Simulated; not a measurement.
Geometry relaxation of ZnCdSe₂

System: ZnCdSe₂ (P-4m2, 4 atoms in the cell).
Method: DFT PBE, scalar-relativistic, plane waves, PAW, no spin polarisation.

The structure was made by a generator, so it may or may not be a known phase. Figures and captions count atoms from 1; the log counts them from 0 in places.

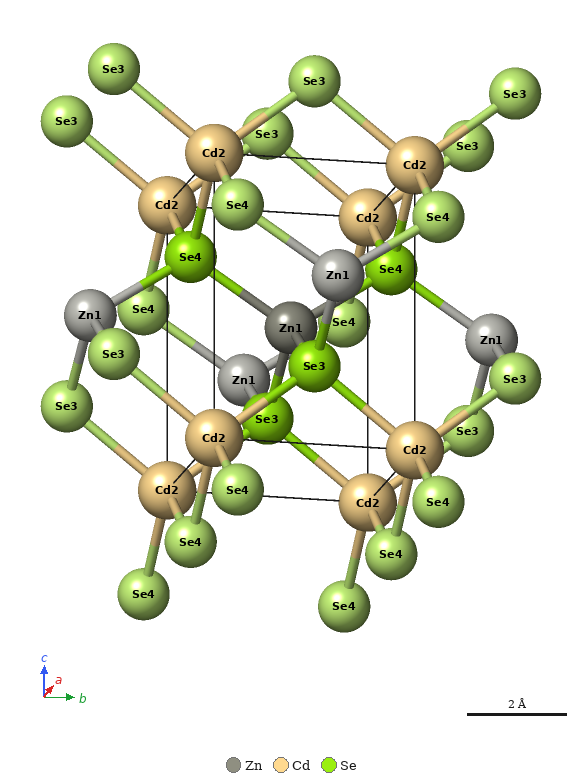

Figure 1. The input geometry (ball-and-stick view of the cell of the calculation, seen at an oblique angle; neighbours outside the cell are drawn fainter; atoms are numbered from 1 in the order of the input).

Input
```yaml
crystal:
  lattice:
    - [4.1984753988, 0.0, 0.0]
    - [0.0, 4.1984753988, 0.0]
    - [0.0, 0.0, 6.0145275513]
  atoms:
    - { symbol: Zn, position: [0.5, 0.5, 0.5] }
    - { symbol: Cd, position: [0.0, 0.0, 0.0] }
    - { symbol: Se, position: [0.0, 0.5, 0.2729530001] }
    - { symbol: Se, position: [0.5, 0.0, 0.7270469999] }
basis:
  ecutwfc: 420
kpoints:
  mp_grid: { grid: [6, 6, 6] }
hamiltonian:
  xc: pbe
scf:
  occupations: { method: fixed }
output:
  forces: true
  stress: true
  eigenvalues: true
  write_density: true
  write_potential: true
  elf: true
  volumetric_format: npy
relax:
  adjacent_minimum: "off"
  f_tol: 0.001
  max_steps: 60
  cell: { stress_tol: 0.01 }
```

Run on 1 thread of Intel Xeon @ 2.70GHz, 189 GiB of memory available, shared host.

Launched with:
```bash
dft run input.yaml --threads 1 --pin off --max-ram 2560MiB --backend cpu --events-out ev --progress --plain --runs-dir out
```

The program's output
```
Engine: dft, x86_64-unknown-linux-gnu
Pseudopotentials: kind: paw
Pseudopotential: Zn, paw, valence charge 12, recommended cutoff 420 eV (normal), Zn.paw
Pseudopotential: Cd, paw, valence charge 20, recommended cutoff 420 eV (normal), Cd.paw
Pseudopotential: Se, paw, valence charge 16, recommended cutoff 420 eV (normal), Se.paw
Functional definition: PBE
  parameter kappa = 0.804
  parameter beta = 0.06672455060314922
  exchange = pbe_x(kappa = kappa, mu = beta*pi^2/3)
  correlation = pbe_c(beta = beta)
Crystal: 4 atoms, lattice volume = 106.019 Å³
Basis set: ecut = 420 eV, 2057 PW (Γ), exchange–correlation on 60×60×90 points (8 copies of the dense FFT grid, shifted against one another)
Bands: 39, of which v1, the nominal top of the filled ones, is band 32 counted from 1 (31 counted from 0)
Symmetry: 8 space group operations
Space group: P-4m2 (ITA 115), of the structure as read, at distance tolerance 4.7e-5 Å
k-points: 40 of 216 (time reversal used)
Non-local potential: Zn, projectors of the file, l = 0: 2, l = 1: 2, l = 2: 3, l = 3: 1
Non-local potential: Cd, projectors of the file, l = 0: 3, l = 1: 2, l = 2: 2, l = 3: 1
Non-local potential: Se, projectors of the file, l = 0: 2, l = 1: 2, l = 2: 3, l = 3: 1
PAW form: soft (Blöchl's): semilocal exchange-correlation on the pseudo side does not see the compensation charge
PAW one-centre angular grid: Zn, 590 points (default); XC on 64 Gauss nodes
PAW one-centre angular grid: Cd, 590 points (default); XC on 64 Gauss nodes
PAW one-centre angular grid: Se, 590 points (default); XC on 64 Gauss nodes
Initial density: superposition of atomic densities (neutral atoms: chi_scale 0, normalization atom), corrected by the library's trained network
Initial wavefunctions: pseudopotential atomic-orbital guess
Functional: x = pbe(κ = 0.804, μ = 0.2195149727645171), c = pbe(β = 0.06672455060314922)
SCF iter   1: F=—  HF=-22514.275620 eV  |F-HF|=—  |Δ(HF+E_count)|=         —  Δρ=8.77e-4  dr2=1.51e-3  ethr=1.77e-3  ⟨swp⟩=5.0  Hψ=4932  notcnv=0  defer=186
preconditioner: auto → Resta (q_TF=auto, 2.508 Å⁻¹)  ε∞=4.6  [insulator: Δε(μ)=0.688 eV  Ē_g=11.464 eV  n_scr=28 (ndim 8)  ℏωp=21.6 eV  f_vac=0.175  ε∞_Penn≈4.6]
SCF iter   2: F=—  HF=-22514.276392 eV  |F-HF|=—  |Δ(HF+E_count)|=   7.72e-4  Δρ=5.16e-4  dr2=4.35e-4  ethr=2.36e-6  ⟨swp⟩=2.0  Hψ=2767  notcnv=0  defer=199
SCF iter   3: F=—  HF=-22514.276476 eV  |F-HF|=—  |Δ(HF+E_count)|=   8.42e-5  Δρ=3.51e-4  dr2=8.49e-5  ethr=6.80e-7  ⟨swp⟩=2.0  Hψ=2269  notcnv=0  defer=199
SCF iter   4: F=—  HF=-22514.276452 eV  |F-HF|=—  |Δ(HF+E_count)|=   2.39e-5  Δρ=1.16e-4  dr2=1.44e-5  ethr=1.33e-7  ⟨swp⟩=2.0  Hψ=1907  notcnv=0  defer=116
SCF iter   5: F=—  HF=-22514.276468 eV  |F-HF|=—  |Δ(HF+E_count)|=   1.58e-5  Δρ=5.67e-5  dr2=5.06e-6  ethr=2.26e-8  ⟨swp⟩=2.0  Hψ=1862  notcnv=0  defer=150
SCF iter   6: F=—  HF=-22514.276478 eV  |F-HF|=—  |Δ(HF+E_count)|=   9.38e-6  Δρ=2.27e-5  dr2=5.25e-7  ethr=7.91e-9  ⟨swp⟩=2.0  Hψ=2188  notcnv=0  defer=190
SCF iter   7: F=-22514.276478 eV  HF=-22514.276478 eV  |F-HF|=8.46e-8  |Δ(HF+E_count)|=   7.09e-7  Δρ=7.11e-6  dr2=4.49e-8  ethr=1.56e-10  ⟨swp⟩=11.4  Hψ=12708  notcnv=0
SCF 1 converged in 7 iterations: F = -22514.276478 eV  dr2 = 4.49e-8
  greatest PAW one-centre occupation: 1.000 electrons in one spin orbital (limit 2), on the Cd atom at site 1 (counted from 0), in its partial waves of l = 0
relax step   1: F+E_penalty+E_count = -22514.27647846 eV  Δ(F+E_penalty+E_count) = +0.000e0 eV  max|allowed force component| = 2.404e-3 eV/Å  Δτ_max = 0.0000 Å  P = -0.005 GPa  Ω = 106.019 Å³  (7 SCF iters, dr2 threshold 1.00e-7 eV, accepted)
Crystal: 4 atoms, lattice volume = 106.013 Å³
Initial density: handed on by an earlier stage of this run
Initial wavefunctions: those handed on with the density
iter 1 solved again at ethr=1.03e-9 eV; its pass at ethr=3.10e-3 eV (dr2=6.56e-7 eV) is discarded
SCF iter   1: F=—  HF=-22514.276478 eV  |F-HF|=—  |Δ(HF+E_count)|=         —  Δρ=2.64e-5  dr2=6.00e-7  ethr=1.03e-9  ⟨swp⟩=2.0  Hψ=5999  notcnv=0  defer=92
preconditioner: auto → Resta (q_TF=auto, 2.508 Å⁻¹)  ε∞=4.6  [insulator: Δε(μ)=0.699 eV  Ē_g=11.457 eV  n_scr=28 (ndim 8)  ℏωp=21.6 eV  f_vac=0.173  ε∞_Penn≈4.6]
SCF iter   2: F=—  HF=-22514.276481 eV  |F-HF|=—  |Δ(HF+E_count)|=   3.65e-6  Δρ=1.25e-5  dr2=1.19e-7  ethr=9.38e-10  ⟨swp⟩=2.7  Hψ=2338  notcnv=0  defer=92
SCF iter   3: F=—  HF=-22514.276481 eV  |F-HF|=—  |Δ(HF+E_count)|=   3.26e-8  Δρ=4.99e-6  dr2=1.84e-8  ethr=1.86e-10  ⟨swp⟩=2.0  Hψ=2588  notcnv=0  defer=92
SCF iter   4: F=—  HF=-22514.276481 eV  |F-HF|=—  |Δ(HF+E_count)|=   1.44e-9  Δρ=2.16e-6  dr2=5.16e-9  ethr=2.88e-11  ⟨swp⟩=2.0  Hψ=1902  notcnv=0  defer=92
SCF iter   5: F=—  HF=-22514.276481 eV  |F-HF|=—  |Δ(HF+E_count)|=   7.81e-9  Δρ=7.28e-7  dr2=7.22e-10  ethr=8.06e-12  ⟨swp⟩=2.0  Hψ=2167  notcnv=0  defer=92
SCF iter   6: F=-22514.276481 eV  HF=-22514.276481 eV  |F-HF|=2.22e-10  |Δ(HF+E_count)|=   1.19e-9  Δρ=2.68e-7  dr2=1.36e-10  ethr=1.00e-12  ⟨swp⟩=9.0  Hψ=9152  notcnv=0
SCF 2 converged in 6 iterations: F = -22514.276481 eV  dr2 = 1.36e-10
relax step   2: F+E_penalty+E_count = -22514.27648138 eV  Δ(F+E_penalty+E_count) = -2.916e-6 eV  max|allowed force component| = 5.265e-4 eV/Å  Δτ_max = 0.0004 Å  P = -0.002 GPa  Ω = 106.013 Å³  energy of the carried Pulay correction = +1.515e-6 eV  (6 SCF iters, dr2 threshold 3.61e-10 eV, accepted)
Initial wavefunctions: pseudopotential atomic-orbital guess (no wavefunctions were taken with the density)
iter 1 solved again at ethr=6.72e-8 eV; its pass at ethr=3.10e-3 eV (dr2=4.30e-5 eV) is discarded
SCF iter   1: F=—  HF=-22514.276472 eV  |F-HF|=—  |Δ(HF+E_count)|=         —  Δρ=4.61e-7  dr2=2.11e-10  ethr=6.72e-8  ⟨swp⟩=3.0  Hψ=8932  notcnv=0  defer=199
eigensolver tolerance schedule: the retry pair's looser diagonalisation over-reported the residual by 203435.24 of it (diagonalisation noise at an unbounded share of the residual, at the tolerance the schedule requests for it); recorded, not acted on — ethr = c·dr2/N_el stays at c = 1.0e-1
preconditioner: auto → Resta (q_TF=auto, 2.508 Å⁻¹)  ε∞=4.6  [insulator: Δε(μ)=0.699 eV  Ē_g=11.458 eV  n_scr=28 (ndim 8)  ℏωp=21.6 eV  f_vac=0.173  ε∞_Penn≈4.6]
SCF iter   2: F=—  HF=-22514.276479 eV  |F-HF|=—  |Δ(HF+E_count)|=   7.25e-6  Δρ=2.81e-7  dr2=9.62e-11  ethr=1.00e-12  ⟨swp⟩=3.0  Hψ=3880  notcnv=0  defer=167
SCF iter   3: F=—  HF=-22514.276479 eV  |F-HF|=—  |Δ(HF+E_count)|=  8.00e-11  Δρ=1.66e-7  dr2=3.98e-11  ethr=1.00e-12  ⟨swp⟩=1.0  Hψ=1468  notcnv=0  defer=167
SCF iter   4: F=—  HF=-22514.276479 eV  |F-HF|=—  |Δ(HF+E_count)|=  1.02e-10  Δρ=1.58e-7  dr2=1.42e-11  ethr=1.00e-12  ⟨swp⟩=2.0  Hψ=1739  notcnv=0  defer=167
SCF iter   5: F=—  HF=-22514.276479 eV  |F-HF|=—  |Δ(HF+E_count)|=  1.09e-11  Δρ=6.56e-8  dr2=2.86e-12  ethr=1.00e-12  ⟨swp⟩=1.0  Hψ=1468  notcnv=0  defer=167
SCF iter   6: F=-22514.276479 eV  HF=-22514.276479 eV  |F-HF|=0.00e0  |Δ(HF+E_count)|=  3.64e-12  Δρ=2.61e-8  dr2=4.68e-13  ethr=1.00e-12  ⟨swp⟩=10.3  Hψ=8256  notcnv=0
SCF 3 converged in 6 iterations: F = -22514.276479 eV  dr2 = 4.68e-13
relax step   3: F+E_penalty+E_count = -22514.27647931 eV  Δ(F+E_penalty+E_count) = +2.068e-6 eV  max|allowed force component| = 5.272e-4 eV/Å  Δτ_max = 0.0000 Å  P = -0.002 GPa  Ω = 106.013 Å³  stress off target by 5.29e-3 GPa  SCF on the basis re-selected at this cell (its energy is not comparable with the rows above)  (6 SCF iters)
```

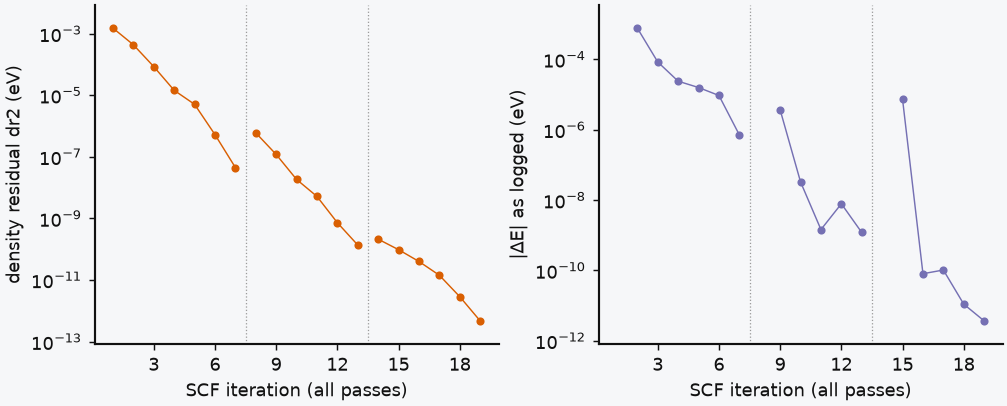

Figure 2. Convergence of the self-consistent field: density residual dr2 and size of the energy change against the SCF iteration. The dotted lines part the SCF passes of the relaxation: geometry steps, rejected trials and re-solves on a re-selected basis. The passes take 7, 6 and 6 iterations.

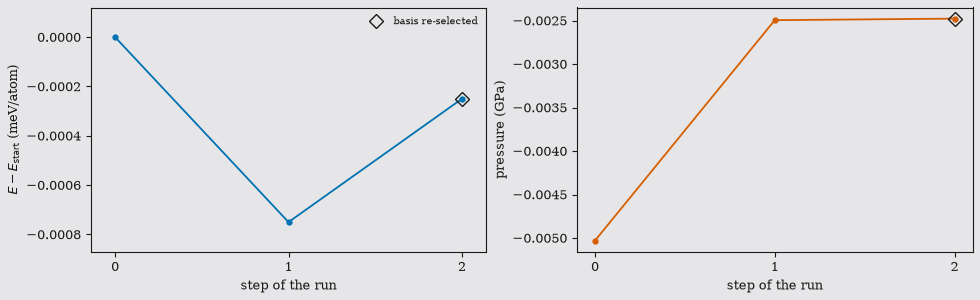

Figure 3. Progress of the relaxation, step by step (the first geometry is step 0 here and step 1 in the log). No atom moves by more than 0.005 Å. The lattice vectors keep their values. The space group stays P-4m2 (No. 115). After 1 geometry step the energy has fallen by next to nothing (0.0 meV per atom). The largest force component goes from 0.0024 to 0.00053 eV/Å. Pressure: −0.01 GPa at the start and 0.00 GPa at the end. A last SCF at the same geometry on a re-selected plane-wave basis shifts the energy by +0.0 meV per atom.

```
basis re-selected at this cell: Δ(F+E_penalty+E_count) = +2.068e-6 eV, ΔP = +0.000 GPa vs the last step (what re-selecting the basis moved, of the pressure what is left beyond the Pulay correction that the steps carried, after the strain that the cell walked since its last selection, with what the two solves' SCF thresholds leave and, on support functions, any second-order correction that the steps lacked; it is no measure of the basis error at this ecutwfc). This SCF's stress stands 5.29e-3 GPa from its target on what of the cell is left free (relax.cell.stress_tol is 1.00e-2 GPa) and its largest allowed force component is 5.27e-4 eV/Å (relax.f_tol is 1.00e-3 eV/Å): within both
SCF converged after 6 iterations
Free energy (F): -22514.276479 eV
Harris-Foulkes:  -22514.276479 eV  (|F-HF|=0.00e0)
Internal energy: -22514.276479 eV  (E = F + TS)
E sigma→0 (E₀):  -22514.276479 eV
Fermi energy:    6.637715 eV
--- Per-component energies (eV) ---
  E_band       = -1300.957237
  E_kinetic    = 872.045226
  E_local      = -10917.180577  (includes V_loc(G=0)·N_el)
  E_nonlocal   = -543.200915
  E_hartree    = 5128.591464
  E_xc         = -521.445264
  E_vxc        = -468.736042  (∫ρ·V_xc dr)
  E_paw        = -9734.952940  (= ΣΔE_a)
  E_vpaw       = -501.066394  (= ΣTr[D̂ρ^β])
  E_aug_tail   = -0.001499  (compensation charges beyond the density's cutoff)
  E_ewald      = -6798.131975
  E_smearing   = -0.000000  (= −TS)
  E_closure    = 0.000000  (closes the sum)
  Σ components = -22514.276479   (vs F -22514.276479, Δ=0.00e0)
--- Forces (eV/Å), atoms counted from 1 ---
  atom   1  Zn     0.00000000     0.00000000     0.00000000
  atom   2  Cd     0.00000000     0.00000000     0.00000000
  atom   3  Se    -0.00000000     0.00000000    -0.00052716
  atom   4  Se    -0.00000000     0.00000000     0.00052716
  max |Σ_I F_I| component: 3.35e-16 eV/Å
--- Stress (GPa, compression-positive) ---
       -0.001071       0.000000       0.000000
        0.000000      -0.001071       0.000000
        0.000000       0.000000      -0.005290
  P = ⅓ Tr σ = -0.0025 GPa (-0.025 kbar)
--- Band table (eV; the first three rows and the last of 40) ---
  k-point 0: bands = ["-94.9813", "-56.0568", "-56.0568", "-56.0359", "-40.0631", "-40.0631", "-40.0617", "-40.0617", "-40.0504", "-40.0504", "-40.0498", "-40.0497", "-40.0464", "-40.0463", "-6.0604", "-5.3473", "-1.1156", "-1.1156", "-0.9943", "-0.9766", "-0.8701", "0.3664", "0.3664", "0.4505", "0.5604", "0.5963", "2.3592", "4.7209", "4.7209", "6.5006", "6.6377", "6.6377", "7.3365", "9.8648", "10.1912", "12.5260", "12.5262", "12.5262", "15.8633"]
  k-point 1: bands = ["-94.9813", "-56.0568", "-56.0568", "-56.0359", "-40.0631", "-40.0631", "-40.0617", "-40.0617", "-40.0504", "-40.0504", "-40.0498", "-40.0497", "-40.0464", "-40.0463", "-6.0232", "-5.3901", "-1.1160", "-1.1160", "-1.0289", "-0.9667", "-0.8700", "0.3620", "0.3620", "0.4347", "0.5335", "0.5962", "2.5830", "4.8158", "4.8158", "5.7640", "6.4816", "6.4816", "8.1291", "9.9533", "10.2545", "12.1847", "12.7721", "12.7721", "15.4001"]
  k-point 2: bands = ["-94.9813", "-56.0568", "-56.0568", "-56.0359", "-40.0631", "-40.0631", "-40.0617", "-40.0617", "-40.0504", "-40.0504", "-40.0498", "-40.0497", "-40.0464", "-40.0463", "-5.9278", "-5.4968", "-1.1168", "-1.1168", "-1.0821", "-0.9613", "-0.8698", "0.3534", "0.3534", "0.3934", "0.5080", "0.5960", "3.1523", "4.8061", "5.0723", "5.0723", "6.1115", "6.1115", "9.1854", "10.2230", "10.3399", "11.5014", "13.4207", "13.4207", "14.5026"]
  k-point 39: bands = ["-94.9813", "-56.0570", "-56.0570", "-56.0359", "-40.0633", "-40.0631", "-40.0615", "-40.0615", "-40.0505", "-40.0504", "-40.0498", "-40.0498", "-40.0462", "-40.0462", "-5.3634", "-5.3634", "-1.0183", "-0.9594", "-0.8976", "-0.8058", "-0.8058", "0.4465", "0.4654", "0.5591", "0.6728", "0.6728", "2.0318", "2.9953", "4.2000", "4.3682", "4.3868", "4.3868", "11.4900", "11.8374", "11.9330", "11.9330", "13.1018", "13.1018", "14.0817"]
--- Relaxed structure (2 steps of the walk, 2 accepted, 1 SCFs on fresh bases) ---
  F+E_penalty+E_count = -22514.27647931 eV   max|allowed force component| = 5.272e-4 eV/Å   (the final SCF, on the basis selected at the relaxed cell)
  cell:  # Å, volume = 106.0134 Å³
    - [4.1986850163521625, 0.0, 6.833824818076816e-34]
    - [0.0, 4.1986850163521625, 0.0]
    - [9.789798377960836e-34, 0.0, 6.01359630381101]
  atoms:
    - { symbol: Zn, position: [0.49999999999999994, 0.49999999999999994, 0.49999999999999994] }
    - { symbol: Cd, position: [-4.470740450044122e-35, 0.0, -2.2532987072508325e-21] }
    - { symbol: Se, position: [-2.6878199098461727e-37, 0.49999999999999994, 0.2730120990781481] }
    - { symbol: Se, position: [0.49999999999999994, 0.0, 0.7269879009218516] }
```

Trajectory as extended XYZ (Å, eV, eV/Å), 3 frames, from step=1 to step=3
```
4
Lattice="4.1985 0.0000 0.0000 0.0000 4.1985 0.0000 0.0000 0.0000 6.0145" Properties=species:S:1:pos:R:3:forces:R:3 step=1 energy=-22514.27648 pressure_GPa=-0.01
Zn    2.0992    2.0992    3.0073    0.0000   0.0000   0.0000
Cd    0.0000    0.0000    0.0000    0.0000   0.0000   0.0000
Se    0.0000    2.0992    1.6417    0.0000   0.0000   0.0024
Se    2.0992    0.0000    4.3728    0.0000   0.0000  -0.0024
4
Lattice="4.1987 0.0000 0.0000 0.0000 4.1987 0.0000 0.0000 0.0000 6.0136" Properties=species:S:1:pos:R:3:forces:R:3 step=2 energy=-22514.27648 pressure_GPa=-0.00
Zn    2.0993    2.0993    3.0068    0.0000   0.0000   0.0000
Cd    0.0000    0.0000    0.0000    0.0000   0.0000   0.0000
Se    0.0000    2.0993    1.6418    0.0000   0.0000  -0.0005
Se    2.0993    0.0000    4.3718    0.0000   0.0000   0.0005
4
Lattice="4.1987 0.0000 0.0000 0.0000 4.1987 0.0000 0.0000 0.0000 6.0136" Properties=species:S:1:pos:R:3:forces:R:3 step=3 energy=-22514.27648 pressure_GPa=-0.00
Zn    2.0993    2.0993    3.0068    0.0000   0.0000   0.0000
Cd    0.0000    0.0000    0.0000    0.0000   0.0000   0.0000
Se    0.0000    2.0993    1.6418    0.0000   0.0000  -0.0005
Se    2.0993    0.0000    4.3718    0.0000   0.0000   0.0005
```

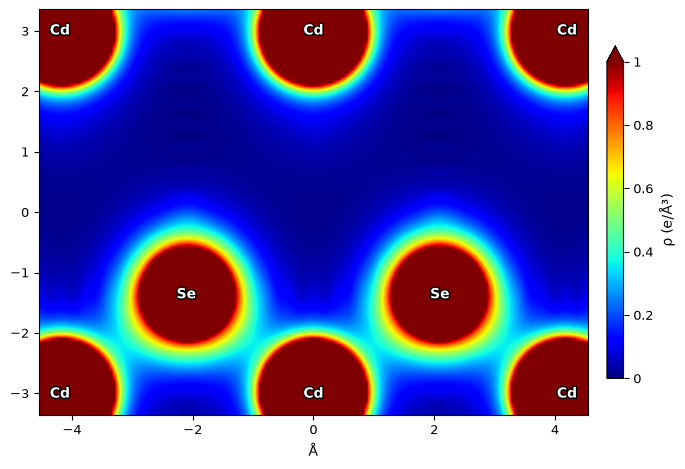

Figure 4. Valence charge density (pseudo) on the (100) plane of the conventional cell. The section cuts through Cd and Se sites. Cd–Se (2.67 Å): the density is about 0.37 e/Å³ at the midpoint. Away from the nuclei the density in this plane falls to 0.004 e/Å³ at its lowest. The fields are those of the smooth PAW valence density.

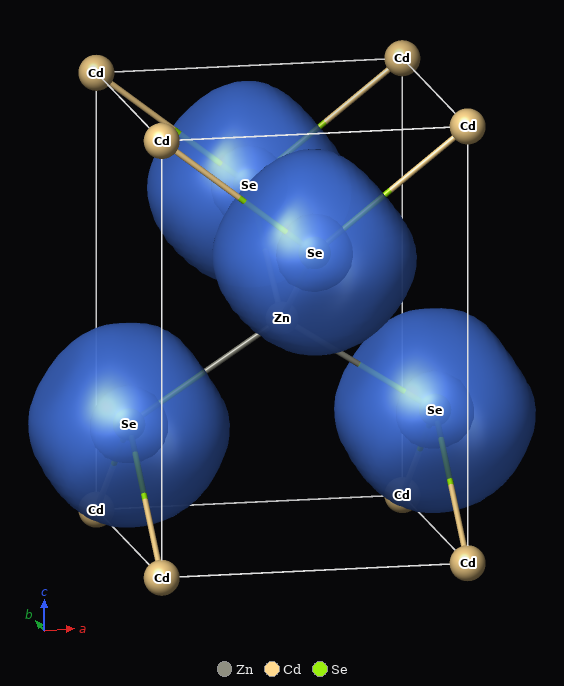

Figure 5. Isosurface of the ELF at 0.6 (blue), seen slightly off an axis. Only the valence region is drawn (cores and ρ < 0.01 e/Å³ removed). Sticks mark near contacts. The outline is the cell set on symmetry axes. Profiles from the grid: Zn–Se (2.50 Å): the ELF is about 0.60 at the midpoint. Cd–Se (2.67 Å): the ELF peaks at about 0.80 in the valence shell of Se, 0.9 Å from its nucleus, and drops to about 0.15 between the two atoms.

Key numbers

```json
{"quantity": "outcome", "value": "converged"}
{"quantity": "space group (tolerance 0.01 Å)", "value": "P-4m2 (115)"}
{"quantity": "electrons treated", "value": "64"}
{"quantity": "free energy", "value": "−22514.2765 eV"}
{"quantity": "Fermi energy", "value": "6.638 eV"}
{"quantity": "gap on the k-point mesh", "value": "0.70 eV"}
{"quantity": "pressure", "value": "0.00 GPa"}
{"quantity": "final volume", "value": "106.01 Å³"}
{"quantity": "largest force (length of the vector) at the end", "value": "0.001 eV/Å"}
{"quantity": "final cell", "value": "a = 4.199 Å, b = 4.199 Å, c = 6.014 Å, α = 90.00°, β = 90.00°, γ = 90.00°"}
{"quantity": "wall time", "value": "42 s"}
{"quantity": "peak memory", "value": "0.46 GiB"}
```
